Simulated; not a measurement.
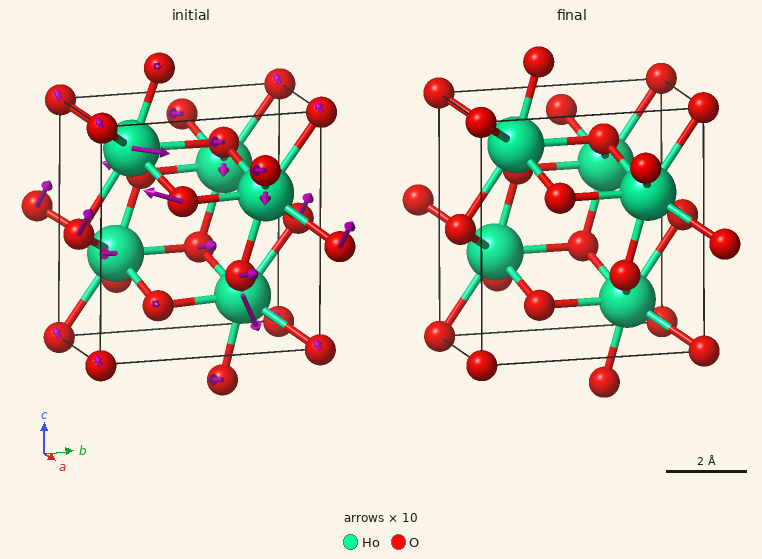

The structure of solid Ho2O3 (a generated structure, set up in P1) (coarse preliminary run) before (left) and after (right) a relaxation, at one scale. The purple arrows give the displacements (the part carried along by the change of the cell is left out), 10 times their true length.

Style: ball-and-stick. Shown: the cell of the calculation, slightly off an axis.

Theory: DFT PBE, scalar-relativistic, plane waves, PAW; 4f electrons in the core of a trivalent norm-conserving potential.

The input:
```yaml
crystal:
  lattice:
    - [-3.62652972, -0.0313389512, 0.0145874692]
    - [0.0234498311, -0.0243839383, -5.7888667804]
    - [-0.0542806557, -6.1393730697, -0.0262727003]
  atoms:
    - { symbol: Ho, position: [-0.0056592052, 0.7508354319, 0.6721821454] }
    - { symbol: Ho, position: [0.5213307252, 0.738311784, 0.1857484798] }
    - { symbol: Ho, position: [0.4885634747, 0.2353441778, 0.8341230632] }
    - { symbol: Ho, position: [0.0214285481, 0.2535699245, 0.334798542] }
    - { symbol: O, position: [0.0032644635, 1.0019728601, 0.9957372041] }
    - { symbol: O, position: [0.4789575929, 0.9981660792, 0.48705337] }
    - { symbol: O, position: [0.0023493265, 0.3718791183, 0.661411541] }
    - { symbol: O, position: [0.5048598618, 0.3565508963, 0.1651964736] }
    - { symbol: O, position: [0.512596271, 0.6500135471, 0.8342571167] }
    - { symbol: O, position: [-0.0276910586, 0.6433561808, 0.3294920641] }
basis:
  ecutwfc: 690
kpoints:
  mp_grid: { grid: [4, 2, 2] }
hamiltonian:
  xc: pbe
  pseudopotentials:
    kind: paw
    paw: { Ho: "pseudopotentials/pbe/nc/lanthanide_3plus/Ho.nc.paw" }
scf:
  occupations: { method: gaussian, width: 0.1 }
  lower_state_search: "off"
output:
  forces: true
  stress: true
  eigenvalues: true
relax:
  adjacent_minimum: "off"
  f_tol: 0.025
  max_steps: 60
  cell: { stress_tol: 0.25 }
```

Launched with:
```bash
dft run input.yaml --threads 1 --pin off --max-ram 2560MiB --backend cpu --events-out ev --progress --plain --runs-dir out
```

What changed between the two?

Answer. The atom that moves furthest relative to the cell is Ho2 (0.15 Å along [−2 1 −2]). Largest moves by element: Ho 0.15 Å, O 0.11 Å. Cell: a 3.627 → 3.648 Å (+0.6 %), b 5.789 → 5.862 Å (+1.3 %), c 6.140 → 6.282 Å (+2.3 %), α 89.5° → 90.3°, β 89.0° → 89.7°, γ 90.5° → 90.2°. Volume +4.3 %. Near-neighbour distances that change, for instance: Ho2–O10 1.953 → 2.186 Å, Ho1–Ho2 3.471 → 3.640 Å, Ho4–O6 2.426 → 2.587 Å, Ho2–Ho4 3.437 → 3.596 Å. Bond angles that change, for instance: Ho2–O6–Ho3 172.2° → 180.0°, Ho2–O6–Ho4 97.2° → 89.7°, Ho2–O10–Ho2 120.3° → 113.1°. Within 0.06 Å the space group is P1 at the start and P-3m1 at the end; at a tighter tolerance it can be lower. After 3 accepted moves (4 points after the start) the energy has fallen by 70.8 meV per atom. The largest force component goes from 2.7 to 0.0092 eV/Å. The pressure goes from 9.05 to 0.03 GPa. At 1 point the geometry stayed and the basis and grid were re-selected for the new cell (energy shift of 0.1 meV per atom at most each time). Cost: 2.5 min on 1 thread of AMD EPYC (Zen 3), on a shared host, peak memory 0.46 GiB.
